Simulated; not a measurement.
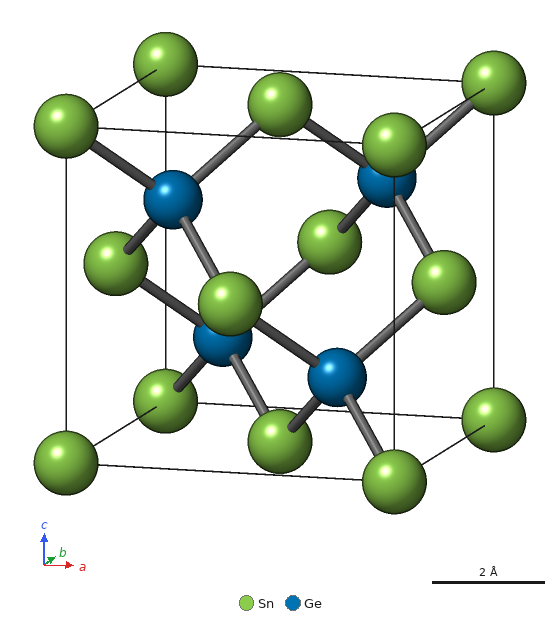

This is crystalline SnGe (built on the zincblende type) at its r2SCAN-relaxed geometry. A ball-and-stick model of the conventional cell (4 times the calculation's cell), seen slightly off an axis. Lengths and directions refer to the drawn axes.

Theory: DFT, PBE, plane waves, PAW. (plane-wave cutoff 420 eV; k-point mesh 8 × 8 × 8; occupations fermi dirac; smearing width 0.02 eV; no spin polarisation)

Now this is done to it. All lengths are scaled by −4.0 % (volume −11.5 %). The atoms were relaxed with r2SCAN under that strain, and this is a single point on that geometry.

What is the effect?

It costs 125 meV per atom. The pressure goes from 2.1 to 11.0 GPa. All forces vanish by symmetry. Near-neighbour distances before and after: Ge–Sn 2.655 → 2.549 Å. The space group stays F-43m (No. 216).

The changed structure in the same view:

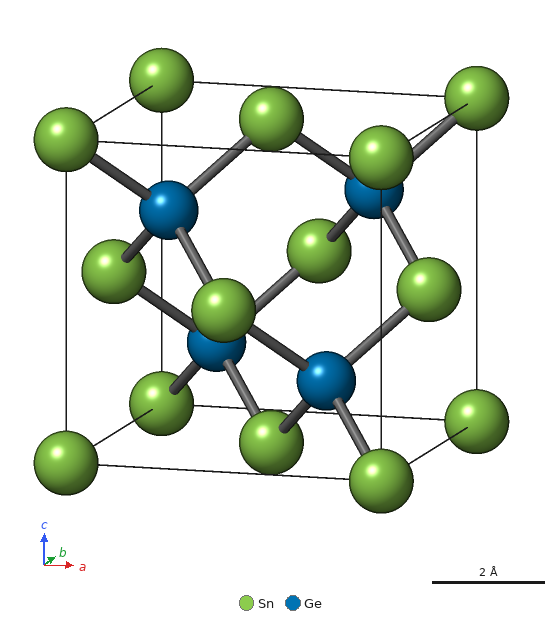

Time and hardware: of two timed runs behind this (PBE single point; inputs of 2 atoms), the shorter took 2 s of wall time and the longer 2.1 s, on 2 threads (processor not recorded). The program was a development build.
